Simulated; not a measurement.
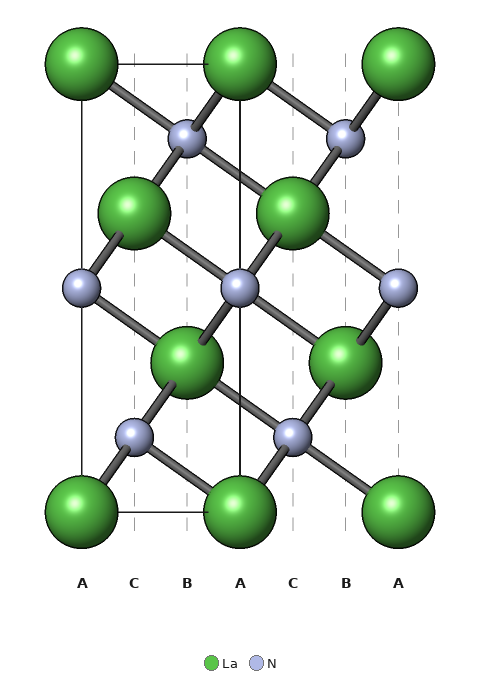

Projection along an edge of the hexagonal mesh, stacking direction [111] upwards. The dashed lines mark the three columns A (0, 0), B (1/3, 2/3) and C (2/3, 1/3). The box is the hexagonal cell of the face-centred cubic lattice. The sequence starts with the first layer at or above the cell's origin.

The compound is LaN, taken as the input geometry of an electronic-structure calculation (not necessarily at equilibrium); the starting structure was generated, so it need not be a known form of this composition.

Q: Read off the stacking sequence over one period.

A: La(A) – N(C) – La(B) – N(A) – La(C) – N(B) (six layers in 9.19 Å).

Q: How are the N layers alone stacked?

A: N layers alone: CAB, the cubic close-packed type.

Q: Which positions between or in the N layers do the other atoms fill?

A: La: three octahedral sites in each hexagonal cell.

The HSE06 single point behind this (2 atoms in its input) took 8.4 s of wall time on 4 threads (processor not recorded). Command: `dft run input.yaml --threads 4 --pin off --max-ram 3686MiB --backend cpu --events-out ev --progress --plain --runs-dir out`. The program was a development build.
